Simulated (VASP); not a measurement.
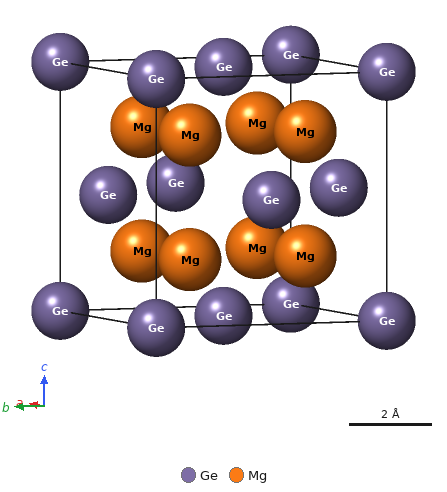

The input geometry (spheres-only view of the cell 4 times as large as that of the calculation, set on its symmetry axes, seen at an oblique angle). An atom can appear more than once, as a periodic image.

# Single-point calculation, with input and output: Mg₂Ge

The run: single-point calculation of Mg₂Ge (3 atoms in the cell). Method and program: DFT, PBE, plane waves, PAW (VASP 6.6.1).

The structure was built on a prototype by a generator. The geometry comes from this level: r2SCAN (a point of a series of strains). It belongs to a series of runs on one base structure; here: hydrostatic strain -4.0%.

OSZICAR:
```
N       E                     dE             d eps       ncg     rms          rms(c)
DAV:   1     0.883293271012E+02    0.88329E+02   -0.89176E+03   992   0.200E+03
DAV:   2     0.242588040796E+01   -0.85903E+02   -0.82646E+02  1080   0.417E+02
DAV:   3    -0.829999194094E+01   -0.10726E+02   -0.10692E+02  1096   0.870E+01
DAV:   4    -0.858953985237E+01   -0.28955E+00   -0.28952E+00  1152   0.148E+01
DAV:   5    -0.859531915328E+01   -0.57793E-02   -0.57793E-02  1136   0.231E+00    0.351E+00
DAV:   6    -0.820494990680E+01    0.39037E+00   -0.39945E-01  1128   0.352E+00    0.189E+00
DAV:   7    -0.811367423398E+01    0.91276E-01   -0.24985E-01  1128   0.314E+00    0.526E-01
DAV:   8    -0.811432221614E+01   -0.64798E-03   -0.18186E-02  1200   0.192E+00    0.138E-01
DAV:   9    -0.811427070218E+01    0.51514E-04   -0.12079E-03  1192   0.554E-01    0.352E-02
DAV:  10    -0.811426713222E+01    0.35700E-05   -0.11535E-04  1032   0.937E-02    0.978E-03
DAV:  11    -0.811427098099E+01   -0.38488E-05   -0.18876E-05  1088   0.531E-02    0.710E-03
DAV:  12    -0.811427056915E+01    0.41184E-06   -0.47668E-06  1232   0.204E-02    0.918E-04
DAV:  13    -0.811427059495E+01   -0.25799E-07   -0.31465E-07  1016   0.349E-03
   1 F= -.81142706E+01 E0= -.81141042E+01  d E =-.332778E-03
       N       E                     dE             ncg
DAV:   1    -0.266135346229E+02   -0.42889E+04      232
DAV:   2    -0.624657404655E+03   -0.59804E+03      240
DAV:   3    -0.696714429750E+03   -0.72057E+02      296
DAV:   4    -0.698565617307E+03   -0.18512E+01      288
DAV:   5    -0.698600085217E+03   -0.34468E-01      304
DAV:   6    -0.698601317385E+03   -0.12322E-02      288
DAV:   7    -0.698601379818E+03   -0.62433E-04      312
DAV:   8    -0.698601381857E+03   -0.20387E-05      280
DAV:   9    -0.698601381971E+03   -0.11416E-06      296
DAV:  10    -0.698601381976E+03   -0.48444E-08      224
```

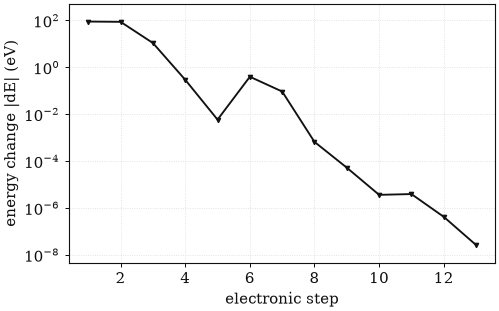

Convergence of the self-consistent field: energy change |dE| against the electronic step. It takes 13 electronic steps. The density is held fixed in the first few steps, and dE rises again when its update begins.

Parts of OUTCAR:
```
k-points           NKPTS =     29   k-points in BZ     NKDIM =     29   number of bands    NBANDS=     16

   NELECT =      18.0000    total number of electrons

   dimension x,y,z NGX =    32 NGY =   32 NGZ =   32
   dimension x,y,z NGXF=    64 NGYF=   64 NGZF=   64

  energy-cutoff  :      520.00
  volume of cell :       57.07
      direct lattice vectors                 reciprocal lattice vectors
     0.000000000  3.055777188  3.055777188    -0.163624495  0.163624495  0.163624495
     3.055777188  0.000000000  3.055777188     0.163624495 -0.163624495  0.163624495
     3.055777188  3.055777188  0.000000000     0.163624495  0.163624495 -0.163624495

 k-points in reciprocal lattice and weights: KPOINTS created by Atomic Simulation Env
   0.00000000  0.00000000  0.00000000       0.002
   0.12500000  0.00000000  0.00000000       0.016
   0.25000000  0.00000000  0.00000000       0.016
   0.37500000  0.00000000  0.00000000       0.016
   0.50000000  0.00000000  0.00000000       0.008
   0.12500000  0.12500000  0.00000000       0.012
   0.25000000  0.12500000  0.00000000       0.047
   0.37500000  0.12500000  0.00000000       0.047
   0.50000000  0.12500000  0.00000000       0.047
  -0.37500000  0.12500000  0.00000000       0.047
  -0.25000000  0.12500000  0.00000000       0.047
  -0.12500000  0.12500000  0.00000000       0.023
   0.25000000  0.25000000  0.00000000       0.012
   0.37500000  0.25000000  0.00000000       0.047
   0.50000000  0.25000000  0.00000000       0.047
  -0.37500000  0.25000000  0.00000000       0.047
  -0.25000000  0.25000000  0.00000000       0.023
   0.37500000  0.37500000  0.00000000       0.012
   0.50000000  0.37500000  0.00000000       0.047
  -0.37500000  0.37500000  0.00000000       0.023
   0.50000000  0.50000000  0.00000000       0.006
   0.37500000  0.25000000  0.12500000       0.047
   0.50000000  0.25000000  0.12500000       0.094
  -0.37500000  0.25000000  0.12500000       0.047
   0.50000000  0.37500000  0.12500000       0.047
  -0.37500000  0.37500000  0.12500000       0.094
  -0.25000000  0.37500000  0.12500000       0.047
  -0.37500000  0.50000000  0.12500000       0.023
  -0.25000000  0.50000000  0.25000000       0.012

 E-fermi :   4.3676

 k-point     1 :       0.0000    0.0000    0.0000
  band No.  band energies     occupation
      1     -19.2950      2.00000
      2     -19.2950      2.00000
      3     -19.2950      2.00000
      4     -19.2700      2.00000
      5     -19.2700      2.00000
      6      -5.9810      2.00000
      7       4.3596      1.19959
      8       4.3596      1.19937
      9       4.3596      1.19937
     10       6.1691      0.00000
     11       7.4837      0.00000
     12       7.4837      0.00000
     13       7.4837      0.00000
     14      10.7224      0.00000
     15      10.7224      0.00000
     16      11.8207      0.00000

 k-point     2 :       0.1250    0.0000    0.0000
  band No.  band energies     occupation
      1     -19.2949      2.00000
      2     -19.2947      2.00000
      3     -19.2947      2.00000
      4     -19.2699      2.00000
      5     -19.2699      2.00000
      6      -5.8319      2.00000
      7       3.0157      2.00000
      8       4.1939      1.99966
      9       4.1939      1.99966
     10       6.6203      0.00000
     11       7.7827      0.00000
     12       7.7827      0.00000
     13       8.1754      0.00000
     14       9.9172      0.00000
     15       9.9172      0.00000
     16      11.5142      0.00000

 k-point     3 :       0.2500    0.0000    0.0000
  band No.  band energies     occupation
      1     -19.2948      2.00000
      2     -19.2940      2.00000
      3     -19.2940      2.00000
      4     -19.2698      2.00000
      5     -19.2698      2.00000
      6      -5.4106      2.00000
      7       1.1908      2.00000
      8       3.8899      2.00000
      9       3.8899      2.00000
     10       6.3382      0.00000
     11       7.8836      0.00000
     12       7.8836      0.00000
     13       9.7478      0.00000
     14       9.9550      0.00000
     15       9.9550      0.00000
     16      11.0271      0.00000

 k-point     4 :       0.3750    0.0000    0.0000
  band No.  band energies     occupation
      1     -19.2947      2.00000
      2     -19.2934      2.00000
      3     -19.2934      2.00000
      4     -19.2697      2.00000
      5     -19.2697      2.00000
      6      -4.8388      2.00000
      7      -0.2848      2.00000
      8       3.6626      2.00000
      9       3.6626      2.00000
     10       6.0593      0.00000
     11       7.4626      0.00000
     12       7.4626      0.00000
     13       9.7060      0.00000
     14      11.3866      0.00000
     15      11.3866      0.00000
     16      12.5245      0.00000

 k-point     5 :       0.5000    0.0000    0.0000
  band No.  band energies     occupation
      1     -19.2947      2.00000
      2     -19.2932      2.00000
      3     -19.2932      2.00000
      4     -19.2696      2.00000
      5     -19.2696      2.00000
      6      -4.5099      2.00000
      7      -0.9219      2.00000
      8       3.5828      2.00000
      9       3.5829      2.00000
     10       5.9606      0.00000
     11       7.2750      0.00000
     12       7.2750      0.00000
     13       9.5181      0.00000
     14      13.1138      0.00000
     15      13.1138      0.00000
     16      13.7792      0.00000

 [... the levels of 23 k-points are left out ...]

 k-point    29 :      -0.2500    0.5000    0.2500
  band No.  band energies     occupation
      1     -19.2941      2.00000
      2     -19.2941      2.00000
      3     -19.2912      2.00000
      4     -19.2705      2.00000
      5     -19.2688      2.00000
      6      -3.9128      2.00000
      7       0.4196      2.00000
      8       0.4196      2.00000
      9       1.3490      2.00000
     10       7.2260      0.00000
     11       8.5173      0.00000
     12       8.6371      0.00000
     13       8.6371      0.00000
     14      13.6674      0.00000
     15      13.6674      0.00000
     16      14.8091      0.00000

  Total        3.5065841      3.5065841      3.5065841     -0.0000000      0.0000000     -0.0000000
  in kB       98.4463888     98.4463888     98.4463888     -0.0000000      0.0000000     -0.0000000
  external PRESSURE =      98.4463888 kB  Pullay stress =       0.0000000 kB

 POSITION                                       TOTAL-FORCE (eV/Angst)
 -----------------------------------------------------------------------------------
      0.00000      0.00000      0.00000        -0.000000     -0.000000     -0.000000
      1.52789      1.52789      1.52789        -0.000000     -0.000000      0.000000
      4.58367      4.58367      4.58367         0.000000      0.000000     -0.000000
 -----------------------------------------------------------------------------------
    total drift:                                0.000000     -0.000000      0.000000

  FREE ENERGIE OF THE ION-ELECTRON SYSTEM (eV)
  ---------------------------------------------------
  free  energy   TOTEN  =        -8.1142705950 eV

  energy  without entropy=       -8.1139378172  energy(sigma->0) =       -8.11410421
```

This output came from the following input.

INCAR:
```
ENCUT = 520.000000
SIGMA = 0.020000
EDIFF = 1.00e-07
GGA = PE
PREC = Accurate
IBRION = -1
ISIF = 2
ISMEAR = -1
NBANDS = 16
NELM = 120
NSW = 0
LASPH = .TRUE.
LCHARG = .TRUE.
LELF = .TRUE.
LWAVE = .FALSE.
LREAL = .FALSE.
```

KPOINTS:
```
KPOINTS created by Atomic Simulation Environment
0
Gamma
8 8 8
0 0 0
```

KPOINTS_OPT:
```
special points
7
Reciprocal
0.0000000000 0.0000000000 0.0000000000 1
0.5000000000 0.0000000000 0.5000000000 1
0.6250000000 0.2500000000 0.6250000000 1
0.3750000000 0.3750000000 0.7500000000 1
0.5000000000 0.5000000000 0.5000000000 1
0.5000000000 0.2500000000 0.7500000000 1
0.0000000000 0.5000000000 0.5000000000 1
```

POSCAR:
```
Ge Mg
 1.0000000000000000
     0.0000000000000000    3.0557771880000000    3.0557771880000000
     3.0557771880000000    0.0000000000000000    3.0557771880000000
     3.0557771880000000    3.0557771880000000    0.0000000000000000
 Ge  Mg
   1   2
Cartesian
  0.0000000000000000  0.0000000000000000  0.0000000000000000
  1.5278885940000000  1.5278885940000000  1.5278885940000000
  4.5836657819999997  4.5836657819999997  4.5836657819999997
```

Launch command:
```bash
mpirun -np 1 vasp_std
```

Summary:

```json
{"quantity": "outcome", "value": "converged"}
{"quantity": "space group (tolerance 0.01 Å)", "value": "Fm-3m (225)"}
{"quantity": "electrons treated", "value": "18"}
{"quantity": "free energy", "value": "−8.1143 eV"}
{"quantity": "Fermi energy", "value": "4.368 eV"}
{"quantity": "band gap", "value": "0.02 eV"}
{"quantity": "pressure", "value": "9.84 GPa"}
{"quantity": "largest force (length of the vector)", "value": "under 0.001 eV/Å"}
{"quantity": "hardware", "value": "1 CPU thread, shared host"}
{"quantity": "wall time", "value": "17 s"}
{"quantity": "peak memory", "value": "0.19 GiB"}
```

Notes:

The cell is under a pressure of 9.8 GPa at this level, so it is not at its volume of zero pressure.

Hardware: one MPI rank of Intel Xeon Platinum 8488C. The machine was shared with other jobs.
